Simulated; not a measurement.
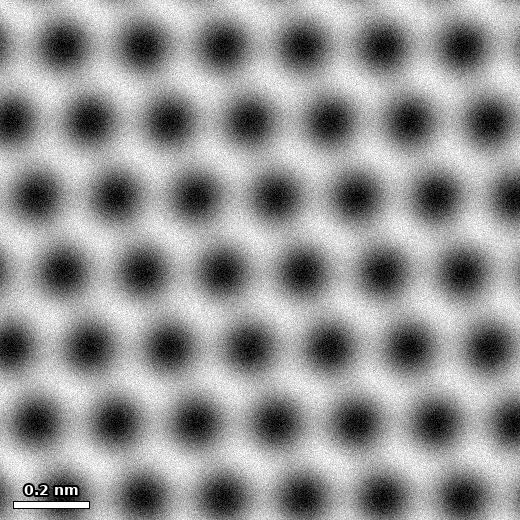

Phase-contrast TEM-like image of Co (Fm-3m, No. 225) along [110]. Simulated in the weak-phase-object approximation with neutral-atom potentials: 300 kV, Cs = 0.60 mm, defocus −412 Å (negative is underfocus), defocus spread 30 Å, aperture 0.58 1/Å. Shot noise was added. Structure used: coordinates from a relaxation with the program, DFT, BLYP, plane waves (420 eV) with PAW, scalar-relativistic; the starting structure was generated, so it need not be a known form of this composition.

Question: Do the atom columns appear dark or bright, and why?

Answer: Dark. With positive Cs and underfocus sin χ is negative over the pass band, so the strongest columns (Co) come out darker than the background.

Question: What point resolution do these settings give, and which lattice spacings pass?

Answer: About 1.7 Å (0.66 |Cs|^(1/4) λ^(3/4) with λ = 0.0197 Å). The spacings that carry visible contrast are {111} at 2.03 Å, {200} at 1.75 Å.

Cost: the BLYP relaxation behind this took 6.7 s on 2 threads (processor not recorded). The program was a development build.
